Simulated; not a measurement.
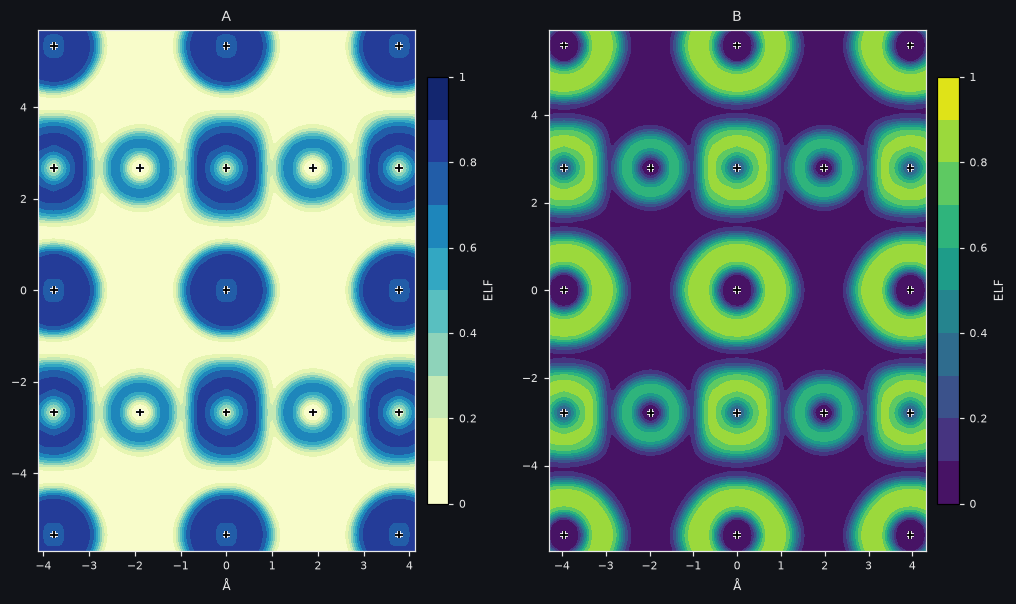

The ELF of 2 systems, each on a plane through atoms (crosses mark nuclei in the plane).

Method: DFT, PBE, plane waves, PAW.

System 1: BaTiO3, the (101) plane of the conventional cell. Space group Pm-3m; started from the cubic perovskite prototype, which need not be the ambient phase; changed on purpose from its base cell (hydrostatic strain -1.0%); computed pressure about 9 GPa in this cell; computed without spin polarisation.

```
Ba Ti O
1.0
     3.95416    0.00000    0.00000
     0.00000    3.95416    0.00000
     0.00000    0.00000    3.95416
Ba Ti O
1 1 3
Direct
  0.00000 0.00000 0.00000
  0.50000 0.50000 0.50000
  0.50000 0.50000 0.00000
  0.50000 0.00000 0.50000
  0.00000 0.50000 0.50000
```

System 2: CaTiO3, the (11̄0) plane of the conventional cell. Space group Pm-3m; started from the cubic perovskite prototype, which need not be the ambient phase; changed on purpose from its base cell (hydrostatic strain -2.0%); computed pressure about 18 GPa in this cell; computed without spin polarisation.

```
Ca Ti O
1.0
     3.77498    0.00000    0.00000
     0.00000    3.77498    0.00000
     0.00000    0.00000    3.77498
Ca Ti O
1 1 3
Direct
  0.00000 0.00000 0.00000
  0.50000 0.50000 0.50000
  0.50000 0.50000 0.00000
  0.50000 0.00000 0.50000
  0.00000 0.50000 0.50000
```

Question: Match each panel to its system.

Answer: Panel A is system 2, CaTiO3: the plane holds Ca, Ti and O. Ti–O (1.89 Å): the ELF peaks at about 0.85 in the valence shell of O, 0.6 Å from its nucleus, and is about 0.25 at the midpoint: no shared electron pair shows on this line. Panel B is system 1, BaTiO3: the plane holds Ba, Ti and O. Ti–O (1.98 Å): the ELF peaks at about 0.85 in the valence shell of O, 0.6 Å from its nucleus, and is about 0.20 at the midpoint: no shared electron pair shows on this line.

Of two timed runs behind this (PBE single point; inputs of 5 atoms), the shorter needed 1 s of wall time and the longer 1.2 s, on 2 threads of AMD EPYC 7R13 (Zen 3). Launch command: `dft run input.yaml --threads 2 --pin off --max-ram 29491MiB --backend cpu --events-out ev --progress --plain --runs-dir out`. The hosts were shared, so the times are rough. The program was a development build.
